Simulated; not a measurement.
# What a change does: single-point calculation on Al2O3

System: Al2O3 (P6/mmm, 5 atoms in the cell).
Method of run A: DFT PBE, scalar-relativistic, plane waves, PAW, spin-polarised.

The structure was made by a generator, so it may or may not be a known phase. Text and figures count atoms from 1; the logs count them from 0 in places.

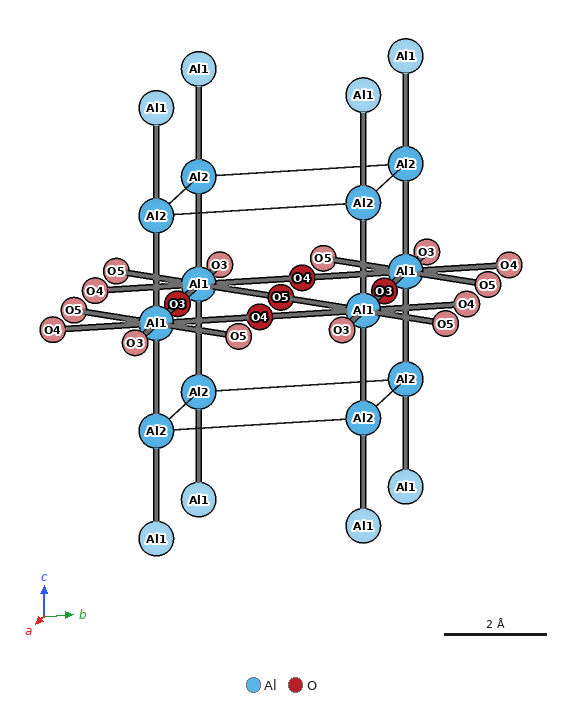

Fig. 1: The structure as given in the input (ball-and-stick view of the cell of the calculation, seen slightly off an axis; neighbours outside the cell are drawn fainter; atoms are numbered from 1 in the order of the input). An atom can appear more than once, as a periodic image.

### The input, run A
```yaml
crystal:
  lattice:
    - [4.30241997, 0.0, 0.0]
    - [-2.15120999, 3.72600499, 0.0]
    - [0.0, 0.0, 4.30805884]
  atoms:
    - { symbol: Al, position: [0.0, 0.0, 0.5] }
    - { symbol: Al, position: [0.0, 0.0, 0.0] }
    - { symbol: O, position: [0.5, 0.0, 0.5], spin: 1.0 }
    - { symbol: O, position: [0.0, 0.5, 0.5], spin: 1.0 }
    - { symbol: O, position: [0.5, 0.5, 0.5], spin: 1.0 }
basis:
  ecutwfc: 420
kpoints:
  mp_grid: { grid: [6, 6, 4] }
hamiltonian:
  xc: pbe
scf:
  occupations: { method: gaussian, width: 0.1 }
  lower_state_search: "off"
output:
  forces: true
  stress: true
  eigenvalues: true
  populations: true
magnetization:
  spin_polarized: true
```

Launched with:
```bash
dft run input.yaml --threads 1 --pin off --max-ram 2560MiB --backend cpu --events-out ev --progress --plain --runs-dir out
```

Hardware: 1 thread of Intel Xeon @ 2.50GHz (Skylake/Cascade Lake), 189 GiB of memory available, shared host.

### Output, shortened to warnings, some set-up lines, iterations and results (run A)
```
WARN: the starting moments were not kept: the SCF closed with an absolute magnetisation of 4.0e-7 μB, where they sum to 3 μB in size (3 sites). That is at most 0.1 of that sum. Measured as dr2_m measures the in/out step, that magnetisation stands 3.0e-14 eV from none, at or under the dr2_threshold of 1.0e-7 eV: it is no larger than a step whose dr2_m would equal this threshold. The system may …
Basis set: ecut = 420 eV, 1317 PW (Γ), exchange–correlation on 60×60×60 points (8 copies of the dense FFT grid, shifted against one another)
Symmetry: 24 space group operations
k-points: 21 of 144
Initial density: superposition of atomic densities (chi_scale 0.1, normalization cell, long waves kept (reshape's long-wave potential 0.10 eV rms))
[...]
SCF iter   1: F=—  HF=-2767.080029 eV  |F-HF|=—  |Δ(HF+E_count)|=         —  Δρ=5.87e-2 (↑5.87e-2 ↓4.53e-2)  dr2=2.69e0  dr2_m=8.24e-1  M=1.150 μB ∫|m|=1.331 μB  β_m=0.30  …
SCF iter   2: F=—  HF=-2767.023542 eV  |F-HF|=—  |Δ(HF+E_count)|=   5.65e-2  Δρ=4.21e-2 (↑3.74e-2 ↓4.21e-2)  dr2=9.66e-1  dr2_m=6.70e-1  M=0.777 μB ∫|m|=0.987 μB  β_m=0.30  …
SCF iter   3: F=—  HF=-2767.008841 eV  |F-HF|=—  |Δ(HF+E_count)|=   1.47e-2  Δρ=3.35e-2 (↑2.73e-2 ↓3.35e-2)  dr2=3.42e-1  dr2_m=5.11e-1  M=0.512 μB ∫|m|=0.748 μB  β_m=0.30  …
SCF iter   4: F=—  HF=-2767.049615 eV  |F-HF|=—  |Δ(HF+E_count)|=   4.08e-2  Δρ=2.56e-2 (↑2.56e-2 ↓2.26e-2)  dr2=5.19e-2  dr2_m=3.49e-1  M=0.357 μB ∫|m|=0.600 μB  β_m=0.30  …
SCF iter   5: F=—  HF=-2767.126338 eV  |F-HF|=—  |Δ(HF+E_count)|=   7.67e-2  Δρ=1.99e-2 (↑1.86e-2 ↓1.99e-2)  dr2=3.04e-2  dr2_m=2.33e-1  M=0.264 μB ∫|m|=0.491 μB  β_m=0.30  …
[... 9 lines ...]
SCF iter  15: F=-2767.257765 eV  HF=-2767.257765 eV  |F-HF|=1.44e-7  |Δ(HF+E_count)|=   2.36e-6  Δρ=1.32e-5 (↑1.32e-5 ↓1.32e-5)  dr2=2.18e-8  dr2_m=9.69e-8  M=0.001 μB …
SCF iter  16: F=-2767.257766 eV  HF=-2767.257766 eV  |F-HF|=7.08e-9  |Δ(HF+E_count)|=   3.40e-7  Δρ=3.71e-6 (↑3.45e-6 ↓3.71e-6)  dr2=1.98e-9  dr2_m=6.55e-9  M=0.000 μB …
SCF iter  17: F=-2767.257766 eV  HF=-2767.257766 eV  |F-HF|=7.41e-11  |Δ(HF+E_count)|=   1.75e-8  Δρ=2.83e-7 (↑2.59e-7 ↓2.83e-7)  dr2=5.12e-11  dr2_m=3.41e-11  M=0.000 μB …
SCF iter  18: F=-2767.257766 eV  HF=-2767.257766 eV  |F-HF|=6.82e-12  |Δ(HF+E_count)|=  1.10e-10  Δρ=4.08e-8 (↑3.67e-8 ↓4.08e-8)  dr2=9.22e-12  dr2_m=2.04e-13  M=-0.000 μB …
SCF 1 converged in 18 iterations: F = -2767.257766 eV  dr2 = 9.22e-12
SCF converged after 18 iterations
Magnetization: -0.0000 μB (12.0000 up, 12.0000 down)
Absolute magnetization: 0.0000 μB (∫|ρ↑−ρ↓|, with the PAW one-centre terms)
Spin contamination: 0.0000 ħ² per cell (⟨S²⟩ above its minimum at these occupations)
Per-site moments (μB) at R_I (Å): [(-1.2033541919500983e-8, 0.8873741186017927), (-1.7698141308533114e-8, 0.8885371357500002), (1.999619218845504e-8, 0.8873741186017927), (1.9996192025325197e-8, 0.8873741186017927), (1.999619204748879e-8, 0.8873741186017927)]
Free energy (F): -2767.257766 eV
Harris-Foulkes:  -2767.257766 eV  (|F-HF|=6.82e-12)
Internal energy: -2767.248190 eV  (E = F + TS)
E sigma→0 (E₀):  -2767.252978 eV
Entropy (-TS):   -0.009576 eV (-1.915 meV/atom)
Fermi energy:    4.861270 eV
--- Per-component energies (eV) ---
  E_band       = -55.460781
  E_kinetic    = 558.126783
  E_local      = -1497.468002  (includes V_loc(G=0)·N_el)
  E_nonlocal   = 168.667875
  E_hartree    = 579.898595
  E_xc         = -296.958347
  E_vxc        = -334.885527  (∫ρ·V_xc dr)
  E_paw        = -1404.908762  (= ΣΔE_a)
  E_vpaw       = -109.705652  (= ΣTr[D̂ρ^β])
  E_aug_tail   = 0.006652  (compensation charges beyond the density's cutoff)
  E_ewald      = -874.612983
  E_smearing   = -0.009576  (= −TS)
  E_closure    = 0.000000  (closes the sum)
  Σ components = -2767.257766   (vs F -2767.257766, Δ=0.00e0)
--- Forces (eV/Å), atoms counted from 1 ---
  atom   1  Al     0.00000000     0.00000000     0.00000000
  atom   2  Al    -0.00000000     0.00000000     0.00000000
  atom   3  O      0.00000000    -0.00000000     0.00000000
  atom   4  O      0.00000000     0.00000000     0.00000000
  atom   5  O      0.00000000    -0.00000000     0.00000000
  max |Σ_I F_I| component: 1.35e-29 eV/Å
--- Stress (GPa, compression-positive) ---
       -7.441193      -0.000000      -0.000000
       -0.000000      -7.441193      -0.000000
       -0.000000      -0.000000      43.231814
  P = ⅓ Tr σ = 9.4498 GPa (94.498 kbar)
--- Löwdin populations: 5 sites ---
  site symbol       q [e]    m [muB]
     0     Al      2.3234    -0.0000
     1     Al      2.2141    -0.0000
     2      O      6.4074     0.0000
     3      O      6.4074     0.0000
     4      O      6.4074     0.0000
  spilling = 0.010019 (of n_electrons = 24.000000)
```

The input of run B differs as follows (lines with − go, lines with + come):
```diff
-    - { symbol: O, position: [0.5, 0.0, 0.5], spin: 1.0 }
-    - { symbol: O, position: [0.0, 0.5, 0.5], spin: 1.0 }
-    - { symbol: O, position: [0.5, 0.5, 0.5], spin: 1.0 }
+    - { symbol: O, position: [0.5, 0.0, 0.5] }
+    - { symbol: O, position: [0.0, 0.5, 0.5] }
+    - { symbol: O, position: [0.5, 0.5, 0.5] }
-  populations: true
-magnetization:
-  spin_polarized: true
```

How does run B compare with run A?

The energy is the same within 0.01 meV per atom. The SCF takes 7 iterations against 18. On the same kind of shared host run B took about 0.26 times as long. The two runs start from different initial densities, which also moves the count.

### Output, shortened to warnings, some set-up lines, iterations and results (run B)
```
Basis set: ecut = 420 eV, 1317 PW (Γ), exchange–correlation on 60×60×60 points (8 copies of the dense FFT grid, shifted against one another)
Symmetry: 24 space group operations
k-points: 21 of 144
Initial density: superposition of atomic densities (neutral atoms: chi_scale 0, normalization atom), corrected by the library's trained network
[...]
SCF iter   1: F=—  HF=-2767.287437 eV  |F-HF|=—  |Δ(HF+E_count)|=         —  Δρ=1.23e-2  dr2=1.14e-1  ethr=1.77e-3  ⟨swp⟩=5.8  Hψ=1991  notcnv=0
SCF iter   2: F=—  HF=-2767.256826 eV  |F-HF|=—  |Δ(HF+E_count)|=   3.06e-2  Δρ=3.29e-3  dr2=4.51e-3  ethr=4.75e-4  ⟨swp⟩=3.0  Hψ=777  notcnv=0  defer=9
SCF iter   3: F=—  HF=-2767.257954 eV  |F-HF|=—  |Δ(HF+E_count)|=   1.13e-3  Δρ=5.27e-4  dr2=1.89e-4  ethr=1.88e-5  ⟨swp⟩=2.5  Hψ=585  notcnv=0  defer=9
SCF iter   4: F=—  HF=-2767.257966 eV  |F-HF|=—  |Δ(HF+E_count)|=   1.17e-5  Δρ=1.76e-4  dr2=1.18e-5  ethr=7.88e-7  ⟨swp⟩=2.3  Hψ=564  notcnv=0  defer=9
SCF iter   5: F=—  HF=-2767.257766 eV  |F-HF|=—  |Δ(HF+E_count)|=   2.00e-4  Δρ=7.68e-5  dr2=3.12e-6  ethr=4.91e-8  ⟨swp⟩=2.0  Hψ=577  notcnv=0  defer=9
SCF iter   6: F=—  HF=-2767.257766 eV  |F-HF|=—  |Δ(HF+E_count)|=   3.06e-7  Δρ=1.54e-5  dr2=1.63e-7  ethr=1.30e-8  ⟨swp⟩=2.1  Hψ=528  notcnv=0  defer=9
SCF iter   7: F=-2767.257766 eV  HF=-2767.257766 eV  |F-HF|=2.55e-9  |Δ(HF+E_count)|=   8.88e-9  Δρ=2.66e-6  dr2=4.16e-9  ethr=4.17e-10  ⟨swp⟩=5.8  Hψ=1340  notcnv=0
SCF 1 converged in 7 iterations: F = -2767.257766 eV  dr2 = 4.16e-9
SCF converged after 7 iterations
Free energy (F): -2767.257766 eV
Harris-Foulkes:  -2767.257766 eV  (|F-HF|=2.55e-9)
Internal energy: -2767.248190 eV  (E = F + TS)
E sigma→0 (E₀):  -2767.252978 eV
Entropy (-TS):   -0.009576 eV (-1.915 meV/atom)
Fermi energy:    4.861283 eV
--- Per-component energies (eV) ---
  E_band       = -55.460381
  E_kinetic    = 558.126164
  E_local      = -1497.465302  (includes V_loc(G=0)·N_el)
  E_nonlocal   = 168.667610
  E_hartree    = 579.896501
  E_xc         = -296.958266
  E_vxc        = -334.885421  (∫ρ·V_xc dr)
  E_paw        = -1404.908567  (= ΣΔE_a)
  E_vpaw       = -109.705478  (= ΣTr[D̂ρ^β])
  E_aug_tail   = 0.006652  (compensation charges beyond the density's cutoff)
  E_ewald      = -874.612983
  E_smearing   = -0.009576  (= −TS)
  E_closure    = -0.000000  (closes the sum)
  Σ components = -2767.257766   (vs F -2767.257766, Δ=0.00e0)
--- Forces (eV/Å), atoms counted from 1 ---
  atom   1  Al     0.00000000    -0.00000000     0.00000000
  atom   2  Al    -0.00000000     0.00000000     0.00000000
  atom   3  O      0.00000000     0.00000000     0.00000000
  atom   4  O      0.00000000    -0.00000000     0.00000000
  atom   5  O      0.00000000     0.00000000     0.00000000
  max |Σ_I F_I| component: 1.38e-29 eV/Å
--- Stress (GPa, compression-positive) ---
       -7.441087      -0.000000      -0.000000
       -0.000000      -7.441087      -0.000000
       -0.000000      -0.000000      43.231628
  P = ⅓ Tr σ = 9.4498 GPa (94.498 kbar)
```

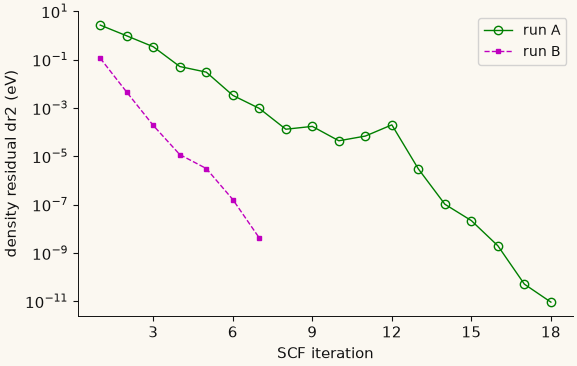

Fig. 2: Convergence of the two runs: density residual dr2 against the SCF iteration. Run A takes 18 iterations in all, and run B takes 7.

### The two runs side by side

```tsv
quantity	run A	run B
outcome	converged	converged
free energy per atom (eV)	−553.4516	−553.4516
energy per atom, smearing taken to zero (eV)	−553.4506	−553.4506
gap on the mesh (eV)	0.00	0.00
net moment of the cell (μB)	0.00	–
absolute moment of the cell (μB)	0.00	–
pressure (GPa)	9.45	9.45
largest force (eV/Å)	0.000	0.000
SCF iterations	18	7
irreducible k-points	21	21
plane waves at Γ	1317	1317
wall time (shared host)	13 s	3.4 s
```

For run A: Warnings: starting moments were lost or changed.
